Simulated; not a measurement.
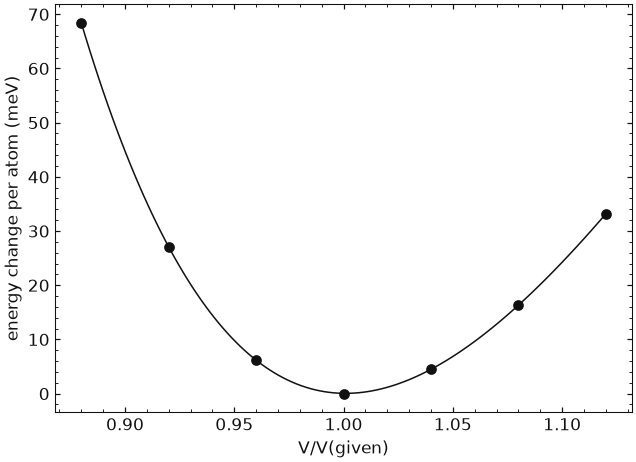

The picture above shows the energy change per atom against V/V(given).

Computed with an electronic-structure code: plane-wave DFT, scalar-relativistic PAW made under PBE with cores redone for the functional, no dispersion; the given relaxed cell is scaled uniformly, energy at zero smearing counts from the unscaled cell, pressure at the given Fermi-Dirac smearing is positive in compression. Level: LDA, no spin polarisation.

Question: For which of these solids was it computed?
A. Rb, Fm-3m (No. 225), 78.4 Å³/atom
B. Hg, P6_3/mmc (No. 194), 22.2 Å³/atom
C. As, Fm-3m (No. 225), 18.1 Å³/atom

Answer: B, Hg: energy change per atom from 0.00 meV to 68.39 meV, V0 22.21 Å³/atom, B0 46.9 GPa. The others give: As, energy change per atom from 0.00 meV to 95.57 meV, V0 18.15 Å³/atom, B0 95 GPa; Rb, energy change per atom from 0.00 meV to 12.71 meV, V0 77.61 Å³/atom, B0 3.55 GPa.

Cost: 21 timed runs behind this needed 0.72 to 2.4 s of wall time each (median 1 s), on 2 threads of Arm Neoverse V1 or Arm Neoverse V2. The hosts were shared with other jobs. The program was a development build.
